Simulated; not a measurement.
Input of the run:

```
crystal:
  lattice:
    - [1.432627369, 0.8271277972, 5.1579763462]
    - [-1.432627369, 0.8271277972, 5.1579763462]
    - [0.0, -1.6542555943, 5.1579763462]
  atoms:
    - { symbol: Na, position: [1.0, 0.0, 0.0] }
    - { symbol: Al, position: [0.5, 0.5, 0.5] }
    - { symbol: O, position: [0.2306677588, 0.2306677588, 0.2306677588] }
    - { symbol: O, position: [0.7693322412, 0.7693322412, 0.7693322412] }
kpoints:
  mp_grid: { grid: [10, 10, 10] }
  band_path:
    path:
      - [0.0, 0.0, 0.0]
      - [0.5, 0.5, 0.5]
      - [0.816976223, 0.183023777, 0.5]
      - [0.5, -0.183023777, 0.183023777]
      - [0.5, 0.0, 0.0]
      - [0.3415118885, -0.3415118885, 0.0]
      - [0.6584881115, 0.0, 0.3415118885]
      - [0.5, 0.0, 0.5]
      - [-0.088542, 0.0, 0.083333]
    npoints: 1
hamiltonian:
  xc: r2scan
scf:
  occupations: { method: fixed }
  n_extra_bands: 5
output:
  forces: true
  stress: true
  eigenvalues: true
```

Command:
```bash
dft run input.yaml --threads 4 --pin off --max-ram 3686MiB --backend cpu --events-out ev --progress --plain --runs-dir out
```

What does the calculation give for the electronic structure?

There is a gap; over the k points computed it is 6.12 eV (indirect; the smallest direct gap is 6.23 eV). Within the window shown, the tallest peak of the filled states lies 0.6 eV under the valence-band top, at about 5.1 states per eV and cell.

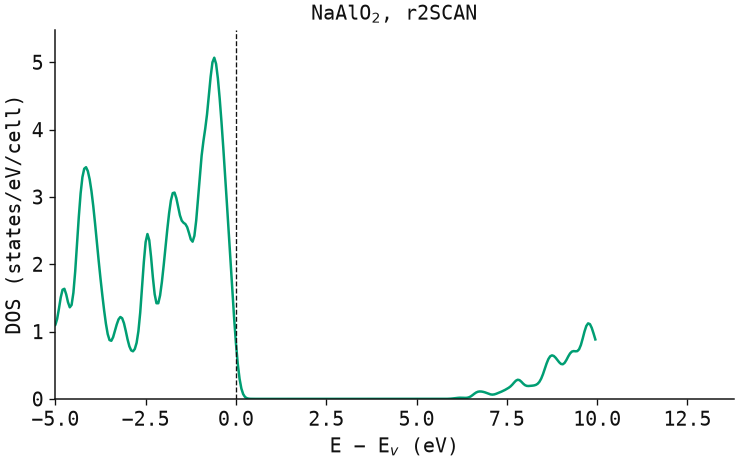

Density of states. Energies are counted from the top of the valence band. The curve is built from the levels of the k mesh with Gaussians 0.3 eV wide, which also blur the band edges.

The r2SCAN single point behind this (4 atoms in its input) took 1.7 s on 4 threads of AMD EPYC 9R45 (Zen 5). The host was shared, and the program was a development build.
